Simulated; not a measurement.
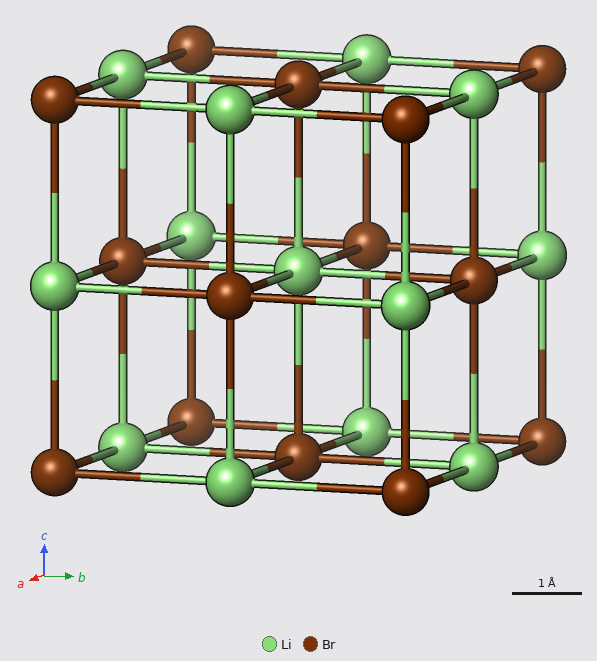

Lattice vibrations of a crystal of LiBr (a generated structure), space group Fm-3m (No. 225), at the zone centre. Style: ball-and-stick. Shown: the conventional cell (4 times the calculation's cell), slightly off an axis. Lengths and directions refer to the drawn axes.

Level of theory: DFT PBE, scalar-relativistic, plane waves, PAW. Set-up: plane-wave cutoff 420 eV; k-point mesh 8 × 8 × 8; occupations fixed; no spin polarisation.

Frequencies are those without the non-analytic (LO–TO) term.

List the optical modes.

The calculation's cell holds 2 atoms, so there are 3 optical modes, in 1 level. The optical modes span T₁u. No level is unstable.

```tsv
level	symmetry	frequency (cm⁻¹)	activity
1	T₁u	141	infrared-active
```

The displacement patterns (one member of each degenerate set):

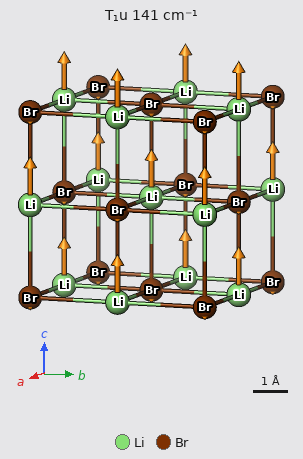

The PBE phonon run behind this took 34 s of wall time on 4 threads of Arm Neoverse V2, with a peak memory of 0.67 GiB. The host was shared, so the time is rough. The program was a development build.
